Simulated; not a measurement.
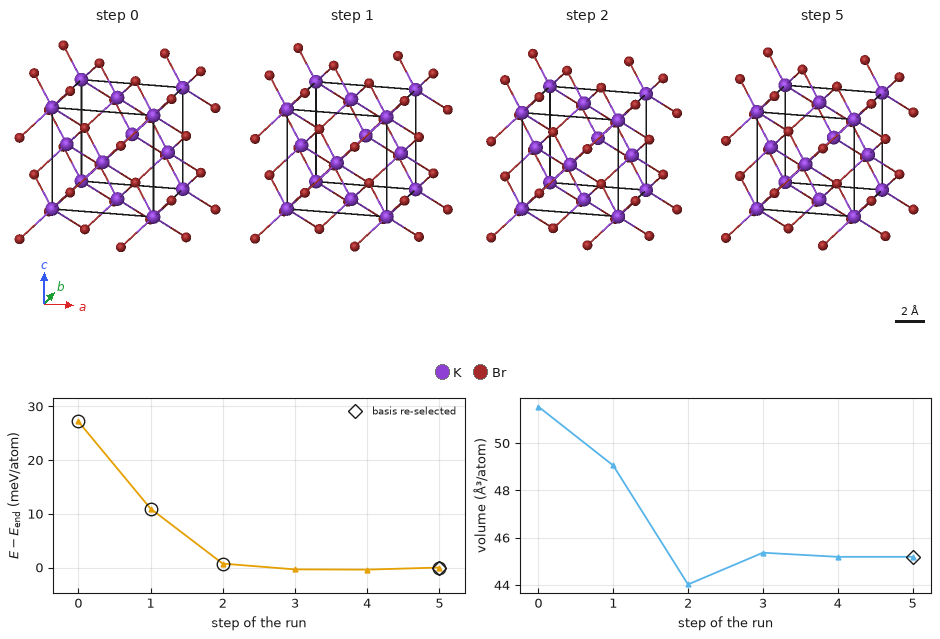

Frames of a relaxation of crystalline KBr (built on the zincblende type), marked on the history of the run. Style: ball-and-stick. Shown: the conventional cell (4 times the calculation's cell), slightly off an axis. Lengths and directions refer to the drawn axes.

All numbers below come from an electronic-structure code, DFT, LDA, plane waves, PAW.

Input
```yaml
crystal:
  lattice:
    - [0.0, 3.7216415983, 3.7216415983]
    - [3.7216415983, 0.0, 3.7216415983]
    - [3.7216415983, 3.7216415983, 0.0]
  atoms:
    - { symbol: K, position: [0.0, 0.0, 0.0] }
    - { symbol: Br, position: [0.25, 0.25, 0.25] }
kpoints:
  mp_grid: { grid: [6, 6, 6] }
hamiltonian:
  xc: lda
scf:
  occupations: { method: fermi_dirac, width: 0.02 }
relax:
  f_tol: 0.005
  cell: {}
```

Command:
```bash
dft run input.yaml --threads 2 --pin off --max-ram 2211MiB --backend cpu --events-out ev --progress --plain --runs-dir out
```

### What happens along the run?

The atoms keep their places relative to the cell (all moves are under 0.005 Å). The drawn cell changes as follows: a = b = c 7.443 → 7.124 Å (−4.3 %); the volume changes by −12.3 %. Some distances before and after: K1–Br2 3.223 → 3.085 Å. The space group stays F-43m (No. 216). The energy falls by 27.2 meV per atom in 4 accepted moves (5 points after the start). All forces vanish by symmetry, so only the cell relaxes. The pressure goes from −1.20 to −0.01 GPa. The SCF was repeated once at an unchanged geometry on a basis and grid sized afresh for the cell, which shifted the energy by 0.4 meV per atom at most. Cost: 8.2 s on 2 threads of Arm Neoverse N1, with other jobs on the host, peak memory 0.32 GiB. Energy changes below include the shifts from bases selected anew. From step 0 to 1: volume −4.8 %, energy −16.2 meV per atom. From step 1 to 2: volume −10.3 %, energy −10.2 meV per atom. From step 2 to 5: volume +2.7 %, energy −0.7 meV per atom.
